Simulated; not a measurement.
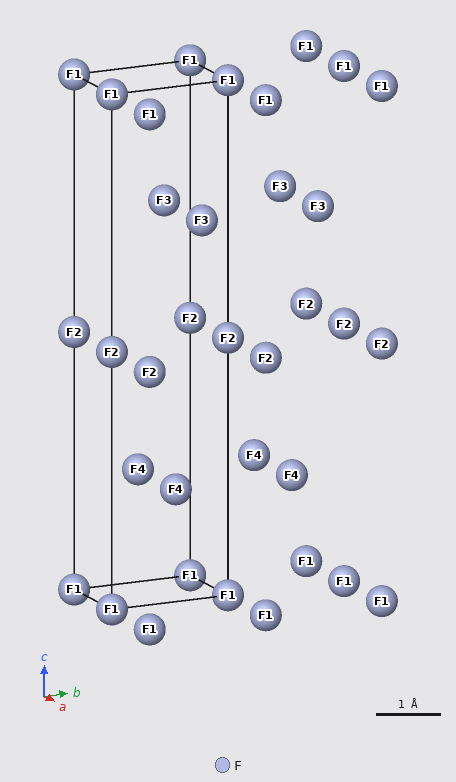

**Figure 1.** The structure as given in the input (ball-and-stick view of the cell of the calculation, set on other vectors, repeated 2 × 2 × 1, seen slightly off an axis; atoms are numbered from 1 in the order of the input).

**Run report: F, single-point calculation**

System: F (P6₃/mmc, 4 atoms in the cell).
Method: DFT, PBE, plane waves, PAW, no spin polarisation.

The structure is a generated one, with these elements put on the sites of a known structure type; it need not be a known phase. Figures and captions count atoms from 1; the log counts them from 0 in places.

Input:
```yaml
crystal:
  lattice:
    - [1.258931, 2.18053, 0.0]
    - [-1.258931, 2.18053, 0.0]
    - [0.0, 0.0, 8.153695]
  atoms:
    - { symbol: F, position: [0.0, 0.0, 0.0] }
    - { symbol: F, position: [0.0, 0.0, 0.5] }
    - { symbol: F, position: [0.33333, 0.33334, 0.75] }
    - { symbol: F, position: [0.66666, 0.66667, 0.25] }
  symmetry: { tolerance: 0.0003 }
kpoints:
  mp_grid: { grid: [8, 8, 3], shift: [0, 0, 0] }
magnetization:
  spin_polarized: false
scf:
  occupations: { method: methfessel_paxton, width: 0.0232 }
hamiltonian:
  pseudopotentials: { kind: paw }
  xc: pbe
basis:
  ecutwfc: "58.8 Ry"
output:
  forces: true
  stress: true
  eigenvalues: true
  write_density: true
  write_potential: true
  elf: true
  volumetric_format: npy
```

Run as:
```bash
dft run input.yaml --threads 1 --pin off --max-ram 2560MiB --backend cpu --events-out ev --progress --plain --runs-dir out
```

Output:
```
Warning: the atoms were moved onto the symmetric positions of the space group found under crystal.symmetry.tolerance 3.0e-4 (fractional; no operation is sought that the atoms, as they stand in a round, miss by more than twice it, and no atom is moved by as much as it), and the run uses the moved positions. Before a round's move an operation carried an atom to 1.89e-5 Å from where it should land, the largest such distance. Atom 2 (counting from 0) moved farthest, by 1.45e-5 Å; the longest move in fractions of the cell, of whichever atom, is 0.02 of the tolerance, in 1 round. To run the atoms as typed, lower crystal.symmetry.tolerance until the operations that they miss are no longer found, or set crystal.symmetry.detect: false (a key that needs symmetry detection or time reversal refuses this as the deck is read). The positions used, in the order of the run's atom list: position: [-1.387736429134083e-17, -4.047970454928301e-18, 0.0]; position: [-1.387736429134083e-17, -4.047970454928301e-18, 0.5]; position: [0.3333333333333333, 0.3333333333333333, 0.75]; position: [0.6666666666666667, 0.6666666666666666, 0.25]; The lattice was moved too: crystal.lattice keeps the space group found at crystal.symmetry.tolerance 3.0e-4 only nearly: the operation that it misses by the most changes a squared length by the fraction 1.95e-6. The run uses the lattice that is a stretch of the typed one, with no rotation, onto the one that keeps every operation to a double's rounding (on a very oblique basis the stretch itself rounds by more); the deck's lattice vector that moved farthest moved by 1.42e-6 Å. To run the lattice as typed, set crystal.symmetry.tolerance under 1.95e-6, the least fraction by which an operation that the lattice misses changes a squared length (the same key also sets how far an atom may lie from its image, so lowering it can lose operations that the atoms keep only within it), or set crystal.symmetry.detect: false, as for the atoms. crystal.lattice made exact, in Å and degrees: [[1.258930291238227, 2.180531227612093, 0.0], [-1.258930291238227, 2.180531227612093, 0.0], [0.0, 0.0, 8.153695]]. Pasted over the deck's crystal.lattice, beside positions in fractional coordinates, it runs the same cell (given as lengths and angles, that cell in the form's own orientation, a rigid turn of the misfit's size from the one run here, for which a checkpoint.post_process_only pass over this run's state can be refused: where this run relaxes nothing, give such a pass this deck's own crystal.lattice, as typed; behind a relaxation, as crystal.lattice, the state's own cell, identity.cell in its checkpoint.json), and a matrix so pasted ends this notice, except on a very skew basis of the lattice, where the rounding of the pasted numbers themselves can read as a misfit: the cell is then moved again, and that move is told again. The lattice as run is in this notice's lattice.as_run_ang field (Run.prep()["deck_notices"] in Python, the deck_notice line of an events file, deck_notices of dft run --dry-run=json, or deck_notices in record.json in the deck's checkpoint.write directory).
Engine: dft, x86_64-unknown-linux-gnu
Pseudopotentials: kind: paw
Pseudopotential: F, paw, valence charge 7, recommended cutoff 420 eV (normal), F.paw
Functional definition: PBE
  parameter kappa = 0.804
  parameter beta = 0.06672455060314922
  exchange = pbe_x(kappa = kappa, mu = beta*pi^2/3)
  correlation = pbe_c(beta = beta)
Crystal: 4 atoms, lattice volume = 44.766 Å³
Basis set: ecut = 800.0147556320471 eV, 2299 PW (Γ), exchange–correlation on 48×48×160 points (8 copies of the dense FFT grid, shifted against one another)
Bands: 18, of which v1, the nominal top of the filled ones, is band 14 counted from 1 (13 counted from 0)
Symmetry: 24 space group operations
Space group: P63/mmc (ITA 194), of the structure as read, at distance tolerance 1.1e-3 Å
k-points: 20 of 192
Non-local potential: F, projectors of the file, l = 0: 2, l = 1: 2, l = 2: 1
PAW form: soft (Blöchl's): semilocal exchange-correlation on the pseudo side does not see the compensation charge
PAW one-centre angular grid: F, 110 points (default); XC on 64 Gauss nodes
Initial density: superposition of atomic densities (neutral atoms: chi_scale 0, normalization atom), corrected by the library's trained network
Initial wavefunctions: pseudopotential atomic-orbital guess
Functional: x = pbe(κ = 0.804, μ = 0.2195149727645171), c = pbe(β = 0.06672455060314922)
SCF iter   1: F=—  HF=-3217.965070 eV  |F-HF|=—  |Δ(HF+E_count)|=         —  Δρ=9.60e-3  dr2=3.68e-2  ethr=1.77e-3  ⟨swp⟩=5.9  Hψ=1542  notcnv=0
preconditioner: auto → LDOS  [metal: Δε(μ)=0.002 eV  Ē_g=15.422 eV  σ=0.023 eV  W_gap=0.08  n_scr=6 (ndim 8)  ℏωp=29.4 eV  f_vac=0.023  D(μ)=35.47/eV (n_scr^D=1290)  β→1.0]
SCF iter   2: F=—  HF=-3217.962679 eV  |F-HF|=—  |Δ(HF+E_count)|=   2.39e-3  S|Δr|=    0.00e0  Δρ=1.27e-2  dr2=2.92e-2  ethr=1.31e-4  ⟨swp⟩=2.0  Hψ=596  notcnv=0  defer=9
SCF iter   3: F=—  HF=-3217.961448 eV  |F-HF|=—  |Δ(HF+E_count)|=   1.23e-3  S|Δr|=    0.00e0  Δρ=4.36e-3  dr2=5.09e-3  ethr=1.04e-4  ⟨swp⟩=1.0  Hψ=351  notcnv=0  defer=9
SCF iter   4: F=—  HF=-3217.961421 eV  |F-HF|=—  |Δ(HF+E_count)|=   2.68e-5  S|Δr|=    0.00e0  Δρ=3.12e-3  dr2=4.45e-3  ethr=1.82e-5  ⟨swp⟩=2.0  Hψ=417  notcnv=0  defer=9
SCF iter   5: F=—  HF=-3217.961343 eV  |F-HF|=—  |Δ(HF+E_count)|=   7.86e-5  S|Δr|=    0.00e0  Δρ=1.47e-3  dr2=9.75e-4  ethr=1.59e-5  ⟨swp⟩=1.0  Hψ=351  notcnv=0  defer=9
SCF iter   6: F=—  HF=-3217.961363 eV  |F-HF|=—  |Δ(HF+E_count)|=   2.00e-5  S|Δr|=    0.00e0  Δρ=4.56e-4  dr2=1.03e-4  ethr=3.48e-6  ⟨swp⟩=1.4  Hψ=362  notcnv=0  defer=9
SCF iter   7: F=—  HF=-3217.961358 eV  |F-HF|=—  |Δ(HF+E_count)|=   4.33e-6  S|Δr|=    0.00e0  Δρ=2.87e-4  dr2=3.40e-5  ethr=3.66e-7  ⟨swp⟩=1.0  Hψ=351  notcnv=0  defer=9
SCF iter   8: F=—  HF=-3217.961347 eV  |F-HF|=—  |Δ(HF+E_count)|=   1.14e-5  S|Δr|=    0.00e0  Δρ=3.25e-5  dr2=8.95e-8  ethr=3.57e-10  ⟨swp⟩=6.7  Hψ=2065  notcnv=0
SCF iter   9: F=-3217.961348 eV  HF=-3217.961348 eV  |F-HF|=5.98e-8  |Δ(HF+E_count)|=   1.06e-6  S|Δr|=    0.00e0  Δρ=1.70e-5  dr2=7.66e-8  ethr=3.20e-10  ⟨swp⟩=4.9  Hψ=1949  notcnv=0
SCF 1 converged in 9 iterations: F = -3217.961348 eV  dr2 = 7.66e-8
  greatest PAW one-centre occupation: 0.943 electrons in one spin orbital (limit 2), on the F atom at site 3 (counted from 0), in its partial waves of l = 0
```

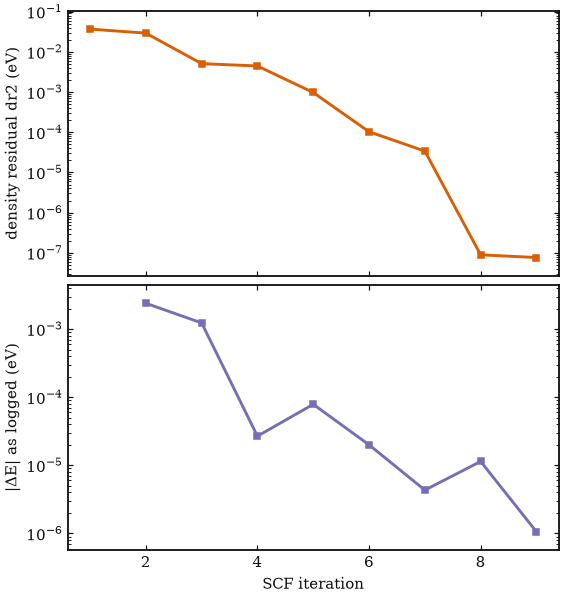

**Figure 2.** Convergence of the self-consistent field: density residual dr2 and size of the energy change against the SCF iteration. The residual falls at every step.

```
SCF converged after 9 iterations
Stability not checked: this state was not tested for a lower state beside it, because cold or Methfessel-Paxton smearing, or corrected tetrahedra, fill the levels in a way that the test cannot read (fill_not_monotonic; see scf.lower_state_search)
Free energy (F): -3217.961348 eV
Harris-Foulkes:  -3217.961348 eV  (|F-HF|=5.98e-8)
Internal energy: -3217.959509 eV  (E = F + TS)
E sigma→0 (E₀):  -3217.960888 eV
Entropy (-TS):   -0.001839 eV (-0.460 meV/atom)
Fermi energy:    -2.134158 eV
--- Per-component energies (eV) ---
  E_band       = -243.521643
  E_kinetic    = 795.324350
  E_local      = -2084.488145  (includes V_loc(G=0)·N_el)
  E_nonlocal   = 296.630405
  E_hartree    = 698.345843
  E_xc         = -307.763094
  E_vxc        = -393.778956  (∫ρ·V_xc dr)
  E_paw        = -793.900553  (= ΣΔE_a)
  E_vpaw       = -253.897546  (= ΣTr[D̂ρ^β])
  E_aug_tail   = 0.000309  (compensation charges beyond the density's cutoff)
  E_ewald      = -1822.108624
  E_smearing   = -0.001839  (= −TS)
  E_closure    = 0.000000  (closes the sum)
  Σ components = -3217.961348   (vs F -3217.961348, Δ=0.00e0)
--- Forces (eV/Å), atoms counted from 1 ---
  atom   1  F     -0.00000000    -0.00000000    -0.00000000
  atom   2  F     -0.00000000    -0.00000000     0.00000000
  atom   3  F     -0.00000000     0.00000000     0.00000000
  atom   4  F      0.00000000    -0.00000000     0.00000000
  max |Σ_I F_I| component: 1.16e-18 eV/Å
--- Stress (GPa, compression-positive) ---
       -3.432098       0.000000       0.000000
        0.000000      -3.432098       0.000000
        0.000000       0.000000      -4.581632
  P = ⅓ Tr σ = -3.8153 GPa (-38.153 kbar)
--- Band table (eV; the first three rows and the last of 20) ---
  k-point 0: bands = ["-23.2221", "-22.6347", "-22.6172", "-21.9512", "-5.4154", "-3.6619", "-3.6346", "-2.0367", "-2.0367", "-1.8669", "-1.8669", "-1.8535", "-1.8535", "-1.6790", "-1.6790", "-1.6482", "10.8957", "13.5624"]
  k-point 1: bands = ["-23.1460", "-22.9325", "-22.2999", "-22.0471", "-5.1850", "-4.5477", "-2.6939", "-2.0134", "-2.0134", "-1.9492", "-1.9492", "-1.9405", "-1.7700", "-1.7700", "-1.7035", "-1.7035", "11.2579", "12.2271"]
  k-point 2: bands = ["-23.0766", "-22.5219", "-22.5041", "-21.8814", "-5.2197", "-3.7170", "-3.6965", "-2.4627", "-2.2401", "-2.1643", "-2.1396", "-2.0667", "-1.9492", "-1.9366", "-1.7155", "-1.6991", "11.5918", "14.0418"]
  k-point 19: bands = ["-21.7843", "-21.7532", "-21.6659", "-21.6367", "-4.7108", "-4.6377", "-4.3162", "-4.2761", "-3.7335", "-3.6538", "-3.4253", "-3.1497", "-2.7426", "-2.4856", "-2.3166", "-2.2387", "17.9044", "17.9577"]
```

File rho_z.tsv:
```
# z_ang	rho[e/angstrom^3]
# format = dft-planar-average/11
# lattice	1.258930291	2.180531228	0.000000000
# lattice	-1.258930291	2.180531228	0.000000000
# lattice	0.000000000	0.000000000	8.153695000
# sites	4
# site	9	-0.000000000	-0.000000000	0.000000000
# site	9	-0.000000000	-0.000000000	4.076847500
# site	9	0.000000000	1.453687485	6.115271250
# site	9	0.000000000	2.907374970	2.038423750
0.000000	1.539698e0
0.101921	1.459287e0
0.203842	1.242094e0
0.305764	9.512540e-1
0.407685	6.633000e-1
0.509606	4.341358e-1
0.611527	2.796453e-1
0.713448	1.845158e-1
0.815370	1.281549e-1
0.917291	9.865542e-2
1.019212	8.956694e-2
1.121133	9.848534e-2
1.223054	1.277974e-1
1.324975	1.839451e-1
1.426897	2.788452e-1
1.528818	4.330729e-1
1.630739	6.619375e-1
1.732660	9.499645e-1
1.834581	1.242050e0
1.936503	1.461429e0
2.038424	1.543007e0
2.140345	1.461429e0
2.242266	1.242050e0
2.344187	9.499645e-1
2.446109	6.619375e-1
2.548030	4.330729e-1
2.649951	2.788452e-1
2.751872	1.839451e-1
2.853793	1.277974e-1
2.955714	9.848534e-2
3.057636	8.956694e-2
3.159557	9.865542e-2
3.261478	1.281549e-1
3.363399	1.845158e-1
3.465320	2.796453e-1
3.567242	4.341358e-1
3.669163	6.633000e-1
3.771084	9.512540e-1
3.873005	1.242094e0
3.974926	1.459287e0
4.076848	1.539698e0
4.178769	1.459287e0
4.280690	1.242094e0
4.382611	9.512540e-1
4.484532	6.633000e-1
4.586453	4.341358e-1
4.688375	2.796453e-1
4.790296	1.845158e-1
4.892217	1.281549e-1
4.994138	9.865542e-2
5.096059	8.956694e-2
5.197981	9.848534e-2
5.299902	1.277974e-1
5.401823	1.839451e-1
5.503744	2.788452e-1
5.605665	4.330729e-1
5.707587	6.619375e-1
5.809508	9.499645e-1
5.911429	1.242050e0
6.013350	1.461429e0
6.115271	1.543007e0
6.217192	1.461429e0
6.319114	1.242050e0
6.421035	9.499645e-1
6.522956	6.619375e-1
6.624877	4.330729e-1
6.726798	2.788452e-1
6.828720	1.839451e-1
6.930641	1.277974e-1
7.032562	9.848534e-2
7.134483	8.956694e-2
7.236404	9.865542e-2
7.338326	1.281549e-1
7.440247	1.845158e-1
7.542168	2.796453e-1
7.644089	4.341358e-1
7.746010	6.633000e-1
7.847931	9.512540e-1
7.949853	1.242094e0
8.051774	1.459287e0
```

File v_z.tsv:
```
# z_ang	v_es[eV]	v_tot[eV]
# format = dft-planar-average/11
# xc	pbe
# density_cutoff_ev	3200.0590225281885
# datasets	F=:simpson_from_first_knot:soft
# lattice	1.258930291	2.180531228	0.000000000
# lattice	-1.258930291	2.180531228	0.000000000
# lattice	0.000000000	0.000000000	8.153695000
# sites	4
# site	9	-0.000000000	-0.000000000	0.000000000
# site	9	-0.000000000	-0.000000000	4.076847500
# site	9	0.000000000	1.453687485	6.115271250
# site	9	0.000000000	2.907374970	2.038423750
0.000000	-4.546117e0	-1.722625e1
0.101921	-4.239724e0	-1.678715e1
0.203842	-3.276362e0	-1.543228e1
0.305764	-1.678270e0	-1.320190e1
0.407685	3.659461e-1	-1.032136e1
0.509606	2.651167e0	-7.052736e0
0.611527	4.879674e0	-3.800772e0
0.713448	6.390656e0	-1.315342e0
0.815370	6.894635e0	-1.133141e-2
0.917291	7.056221e0	6.479532e-1
1.019212	7.149407e0	9.118500e-1
1.121133	7.052751e0	6.505828e-1
1.223054	6.888017e0	-7.214839e-3
1.324975	6.381566e0	-1.312992e0
1.426897	4.869186e0	-3.801917e0
1.528818	2.640792e0	-7.056878e0
1.630739	3.576903e-1	-1.032755e1
1.732660	-1.681899e0	-1.320781e1
1.834581	-3.273132e0	-1.543496e1
1.936503	-4.229716e0	-1.678552e1
2.038424	-4.533195e0	-1.722255e1
2.140345	-4.229716e0	-1.678552e1
2.242266	-3.273132e0	-1.543496e1
2.344187	-1.681899e0	-1.320781e1
2.446109	3.576903e-1	-1.032755e1
2.548030	2.640792e0	-7.056878e0
2.649951	4.869186e0	-3.801917e0
2.751872	6.381566e0	-1.312992e0
2.853793	6.888017e0	-7.214839e-3
2.955714	7.052751e0	6.505828e-1
3.057636	7.149407e0	9.118500e-1
3.159557	7.056221e0	6.479532e-1
3.261478	6.894635e0	-1.133141e-2
3.363399	6.390656e0	-1.315342e0
3.465320	4.879674e0	-3.800772e0
3.567242	2.651167e0	-7.052736e0
3.669163	3.659461e-1	-1.032136e1
3.771084	-1.678270e0	-1.320190e1
3.873005	-3.276362e0	-1.543228e1
3.974926	-4.239724e0	-1.678715e1
4.076848	-4.546117e0	-1.722625e1
4.178769	-4.239724e0	-1.678715e1
4.280690	-3.276362e0	-1.543228e1
4.382611	-1.678270e0	-1.320190e1
4.484532	3.659461e-1	-1.032136e1
4.586453	2.651167e0	-7.052736e0
4.688375	4.879674e0	-3.800772e0
4.790296	6.390656e0	-1.315342e0
4.892217	6.894635e0	-1.133141e-2
4.994138	7.056221e0	6.479532e-1
5.096059	7.149407e0	9.118500e-1
5.197981	7.052751e0	6.505828e-1
5.299902	6.888017e0	-7.214839e-3
5.401823	6.381566e0	-1.312992e0
5.503744	4.869186e0	-3.801917e0
5.605665	2.640792e0	-7.056878e0
5.707587	3.576903e-1	-1.032755e1
5.809508	-1.681899e0	-1.320781e1
5.911429	-3.273132e0	-1.543496e1
6.013350	-4.229716e0	-1.678552e1
6.115271	-4.533195e0	-1.722255e1
6.217192	-4.229716e0	-1.678552e1
6.319114	-3.273132e0	-1.543496e1
6.421035	-1.681899e0	-1.320781e1
6.522956	3.576903e-1	-1.032755e1
6.624877	2.640792e0	-7.056878e0
6.726798	4.869186e0	-3.801917e0
6.828720	6.381566e0	-1.312992e0
6.930641	6.888017e0	-7.214839e-3
7.032562	7.052751e0	6.505828e-1
7.134483	7.149407e0	9.118500e-1
7.236404	7.056221e0	6.479532e-1
7.338326	6.894635e0	-1.133141e-2
7.440247	6.390656e0	-1.315342e0
7.542168	4.879674e0	-3.800772e0
7.644089	2.651167e0	-7.052736e0
7.746010	3.659461e-1	-1.032136e1
7.847931	-1.678270e0	-1.320190e1
7.949853	-3.276362e0	-1.543228e1
8.051774	-4.239724e0	-1.678715e1
```

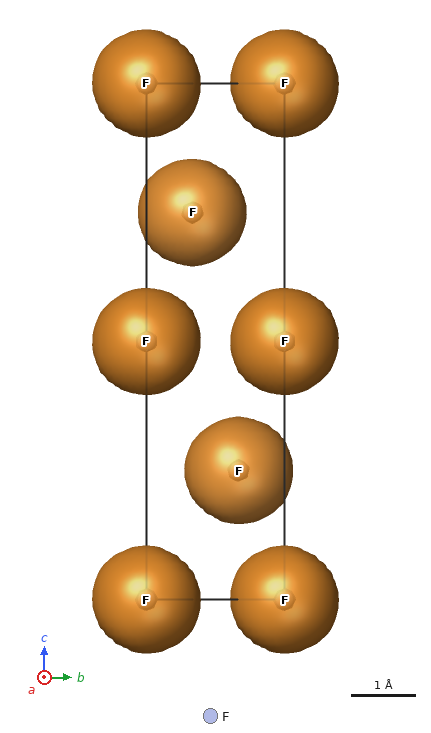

**Figure 3.** Isosurface of the electron localisation function at 0.6 (orange), seen along the a axis. Core shells and regions of very low density are left out. Sticks mark near contacts. The outline is the cell set on symmetry axes. The fields are those of the smooth PAW valence density.

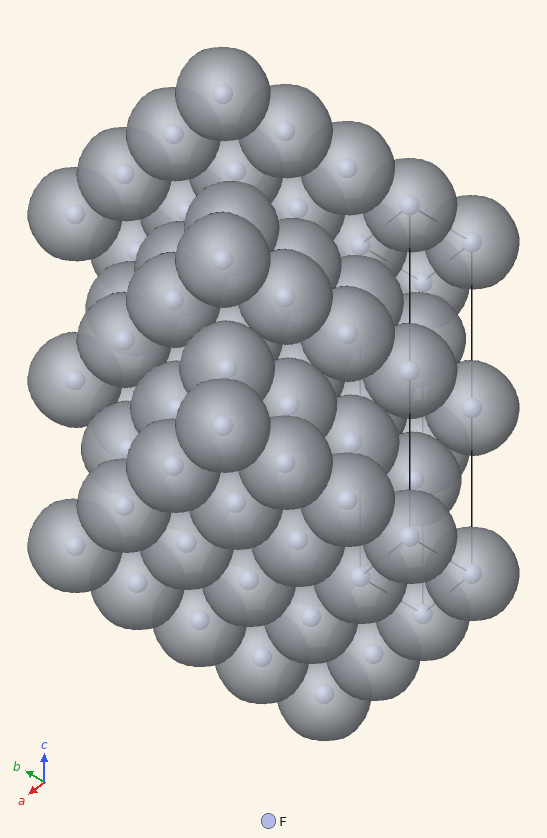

**Figure 4.** Isosurface of the valence charge density (pseudo) at 0.15 e/Å³ (grey), seen at an oblique angle. Sticks mark near contacts. The outline is the cell set on symmetry axes. At this value the density breaks into separate islands; it holds about 95 % of the electrons treated as valence. It is pinched off along the F–F (2.50 Å) contacts. On the grid the lowest density along these lines, outside the cores, is 0.1 e/Å³ (F–F, 2.50 Å).

Summary:

```csv
quantity,value
outcome,converged
space group (tolerance 0.01 Å),P6₃/mmc (194)
electrons treated,28
free energy,−3217.9613 eV
Fermi energy,−2.134 eV
pressure,−3.82 GPa
largest force (length of the vector),under 0.001 eV/Å
hardware,"1 thread of Intel Xeon (Emerald Rapids), 128 GiB of memory available, shared host"
wall time,1.7 s
peak memory,0.46 GiB
```

Remarks:

Settings noted for this run: basis.ecutwfc set to 58.8 Ry (from 420). Warnings of the run: the structure was made exactly symmetric.
